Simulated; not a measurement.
Run report: CaS, single-point calculation

The run: single-point calculation of CaS (Fm-3m, 2 atoms in the cell). Method and program: DFT, PBEsol, plane waves, PAW, no spin polarisation.

The structure was built on a prototype by a generator; it need not be a known phase. Figures and captions count atoms from 1; the log counts them from 0 in places.

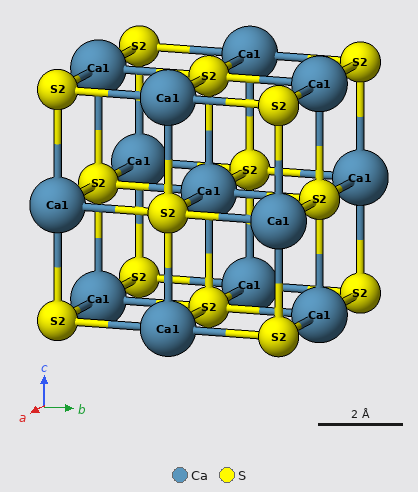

**Figure 1.** The structure as given in the input (ball-and-stick view of the cell 4 times as large as that of the calculation, set on its symmetry axes, seen slightly off an axis; atoms are numbered from 1 in the order of the input). Near neighbours in the crystal (not all of them lie inside the picture): Ca has 6 S at 2.82 Å; S has 6 Ca at 2.82 Å.

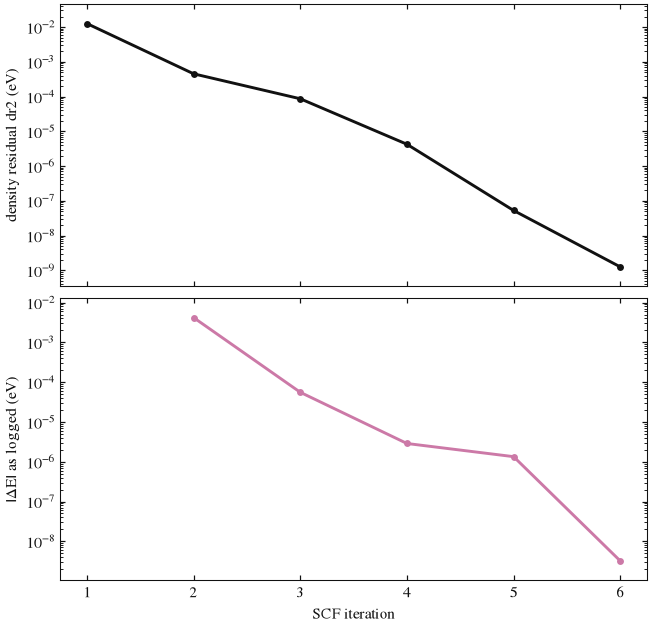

**Figure 2.** Convergence of the self-consistent field: density residual dr2 and size of the energy change against the SCF iteration. The residual falls at every step.

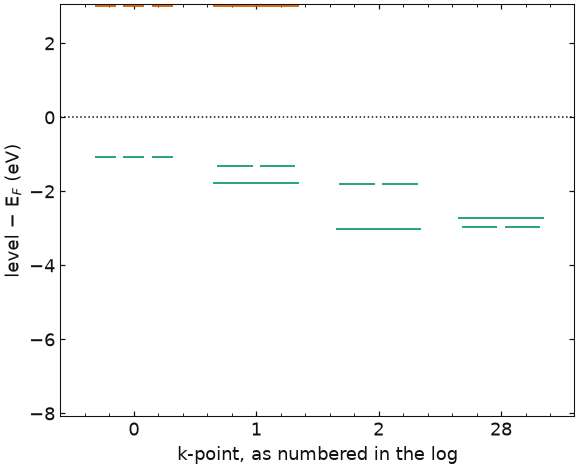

**Figure 3.** Kohn–Sham levels near the Fermi level (dotted) at the few k-points that the log prints; levels within 0.02 eV of each other stand side by side. Among these points the highest filled and lowest empty levels are 4.08 eV apart; the gap on the full mesh, 2.16 eV, has an edge at a point that isn't printed.

The input that produced these results follows, with the program's output.

Input file
```yaml
crystal:
  lattice:
    - [0.0, 2.8166860409, 2.8166860409]
    - [2.8166860409, 0.0, 2.8166860409]
    - [2.8166860409, 2.8166860409, 0.0]
  atoms:
    - { symbol: Ca, position: [0.5, 0.5, 0.5] }
    - { symbol: S, position: [0.0, 0.0, 0.0] }
basis:
  ecutwfc: 420
  xc_grid: 2
kpoints:
  mp_grid: { grid: [8, 8, 8] }
hamiltonian:
  xc: pbesol
scf:
  occupations: { method: gaussian, width: 0.02 }
output:
  forces: true
  eigenvalues: true
  stress: true
```

Launched with:
```bash
dft run input.yaml --threads 8 --pin off --max-ram 14336MiB --backend cpu --events-out ev --progress --plain --runs-dir out
```

What the program printed
```
Engine: dft, aarch64-unknown-linux-gnu
Pseudopotentials: kind: paw
Pseudopotential: Ca, paw, valence charge 10, recommended cutoff 420 eV (normal), Ca.paw
Pseudopotential: S, paw, valence charge 6, recommended cutoff 420 eV (normal), S.paw
Functional definition: PBEsol
  exchange = pbesol_x
  correlation = pbesol_c
Crystal: 2 atoms, lattice volume = 44.694 Å³
Basis set: ecut = 420 eV, 893 PW (Γ), exchange–correlation on 54×54×54 points (8 copies of the dense FFT grid, shifted against one another)
Bands: 12, of which v1, the nominal top of the filled ones, is band 8 counted from 1 (7 counted from 0)
Symmetry: 48 space group operations
Space group: Fm-3m (ITA 225), of the structure as read, at distance tolerance 3.5e-5 Å
k-points: 29 of 512
Non-local potential: Ca, projectors of the file, l = 0: 3, l = 1: 2, l = 2: 2
Non-local potential: S, projectors of the file, l = 0: 2, l = 1: 2, l = 2: 2
PAW form: soft (Blöchl's): semilocal exchange-correlation on the pseudo side does not see the compensation charge
PAW frozen core: Ca, regenerated for the run's functional, and the local potential with it (the file was generated under x = pbe(κ = 0.804, μ = 0.2195149727645171), c = pbe(β = 0.06672455060314922))
PAW frozen core: S, regenerated for the run's functional, and the local potential with it (the file was generated under x = pbe(κ = 0.804, μ = 0.2195149727645171), c = pbe(β = 0.06672455060314922))
PAW one-centre angular grid: Ca, 110 points (default); XC on 64 Gauss nodes
PAW one-centre angular grid: S, 110 points (default); XC on 64 Gauss nodes
Initial density: superposition of atomic densities (neutral atoms: chi_scale 0, normalization atom), corrected by the library's trained network
Initial wavefunctions: pseudopotential atomic-orbital guess
Functional: x = pbesol(κ = 0.804, μ = 0.12345679012345678), c = pbesol(β = 0.046)
SCF iter   1: F=—  HF=-2683.058091 eV  |F-HF|=—  |Δ(HF+E_count)|=         —  Δρ=4.19e-3  dr2=1.26e-2  ethr=1.77e-3  ⟨swp⟩=7.2  Hψ=2468  notcnv=0
preconditioner: auto → none  [insulator: Δε(μ)=2.072 eV  Ē_g=16.249 eV  σ=0.020 eV  W_gap=1.00  n_scr=14 (ndim 8)  ℏωp=20.8 eV  f_vac=0.000  D(μ)=0.00/eV (n_scr^D=0)  ε∞_Penn≈2.6]
SCF iter   2: F=—  HF=-2683.053910 eV  |F-HF|=—  |Δ(HF+E_count)|=   4.18e-3  Δρ=1.25e-3  dr2=4.52e-4  ethr=7.85e-5  ⟨swp⟩=2.1  Hψ=789  notcnv=0
SCF iter   3: F=—  HF=-2683.053854 eV  |F-HF|=—  |Δ(HF+E_count)|=   5.55e-5  Δρ=5.10e-4  dr2=8.65e-5  ethr=2.83e-6  ⟨swp⟩=2.0  Hψ=659  notcnv=0
SCF iter   4: F=—  HF=-2683.053852 eV  |F-HF|=—  |Δ(HF+E_count)|=   2.87e-6  Δρ=1.41e-4  dr2=4.25e-6  ethr=5.40e-7  ⟨swp⟩=2.0  Hψ=424  notcnv=0
iter 5 did not close the SCF: its close was put off for the readings that it lacked (scf_convergence_deferred on its scf_iter line)
SCF iter   5: F=-2683.053853 eV  HF=-2683.053853 eV  |F-HF|=3.05e-8  |Δ(HF+E_count)|=   1.34e-6  Δρ=9.96e-6  dr2=5.29e-8  ethr=2.66e-8  ⟨swp⟩=2.0  Hψ=460  notcnv=0
SCF iter   6: F=-2683.053853 eV  HF=-2683.053853 eV  |F-HF|=2.80e-10  |Δ(HF+E_count)|=   3.21e-9  Δρ=2.07e-6  dr2=1.26e-9  ethr=3.30e-10  ⟨swp⟩=2.3  Hψ=1217  notcnv=0
SCF 1 converged in 6 iterations: F = -2683.053853 eV  dr2 = 1.26e-9
  greatest PAW one-centre occupation: 0.995 electrons in one spin orbital (limit 2), on the Ca atom at site 0 (counted from 0), in its partial waves of l = 0
SCF converged after 6 iterations
Free energy (F): -2683.053853 eV
Harris-Foulkes:  -2683.053853 eV  (|F-HF|=2.80e-10)
Internal energy: -2683.053853 eV  (E = F + TS)
E sigma→0 (E₀):  -2683.053853 eV
Fermi energy:    7.309471 eV
--- Per-component energies (eV) ---
  E_band       = -129.192015
  E_kinetic    = 386.560063
  E_local      = -809.211119  (includes V_loc(G=0)·N_el)
  E_nonlocal   = 92.931339
  E_hartree    = 265.042602
  E_xc         = -233.478464
  E_vxc        = -259.723579  (∫ρ·V_xc dr)
  E_paw        = -1421.021895  (= ΣΔE_a)
  E_vpaw       = -69.834038  (= ΣTr[D̂ρ^β])
  E_aug_tail   = -0.000005  (compensation charges beyond the density's cutoff)
  E_ewald      = -964.057117
  E_core_change = 0.180744  (= ΣΔE_core)
  E_smearing   = -0.000000  (= −TS)
  E_closure    = 0.000000  (closes the sum)
  Σ components = -2683.053853   (vs F -2683.053853, Δ=0.00e0)
--- Forces (eV/Å), atoms counted from 1 ---
  atom   1  Ca     0.00000000    -0.00000000     0.00000000
  atom   2  S     -0.00000000     0.00000000    -0.00000000
  max |Σ_I F_I| component: 4.34e-29 eV/Å
--- Stress (GPa, compression-positive) ---
       -0.009115       0.000000      -0.000000
        0.000000      -0.009115       0.000000
        0.000000      -0.000000      -0.009115
  P = ⅓ Tr σ = -0.0091 GPa (-0.091 kbar)
--- Band table (eV; the first three rows and the last of 29) ---
  k-point 0: bands = ["-32.6662", "-13.7338", "-13.7338", "-13.7338", "-5.2040", "6.2301", "6.2301", "6.2301", "10.3059", "10.3059", "10.3059", "10.4093"]
  k-point 1: bands = ["-32.6641", "-13.7643", "-13.7360", "-13.7360", "-5.0850", "5.5284", "5.9849", "5.9849", "10.3086", "10.5483", "10.5483", "11.2007"]
  k-point 2: bands = ["-32.6591", "-13.8364", "-13.7415", "-13.7415", "-4.7825", "4.3013", "5.5089", "5.5089", "10.4264", "11.1621", "11.1621", "12.4712"]
  k-point 28: bands = ["-32.6477", "-13.8356", "-13.8356", "-13.8041", "-4.3971", "4.3474", "4.3474", "4.5868", "11.0099", "11.0099", "12.2573", "12.7727"]
```

Key numbers

```json
{"quantity": "outcome", "value": "converged"}
{"quantity": "space group (tolerance 0.01 Å)", "value": "Fm-3m (225)"}
{"quantity": "electrons treated", "value": "16"}
{"quantity": "free energy", "value": "−2683.0539 eV"}
{"quantity": "Fermi energy", "value": "7.309 eV"}
{"quantity": "gap on the k-point mesh", "value": "2.16 eV"}
{"quantity": "pressure", "value": "−0.01 GPa"}
{"quantity": "largest force (length of the vector)", "value": "under 0.001 eV/Å"}
{"quantity": "hardware", "value": "8 threads of Arm Neoverse V1, 24 GiB of memory available, shared host"}
{"quantity": "peak memory", "value": "0.31 GiB"}
```

Notes

Settings chosen away from the usual ones: basis.xc_grid set to 2.

Cost: the run behind this (2 atoms in its input) took 0.37 s (wall time) on 8 threads of Arm Neoverse V1. The machine was shared with other jobs. The program was a development build.
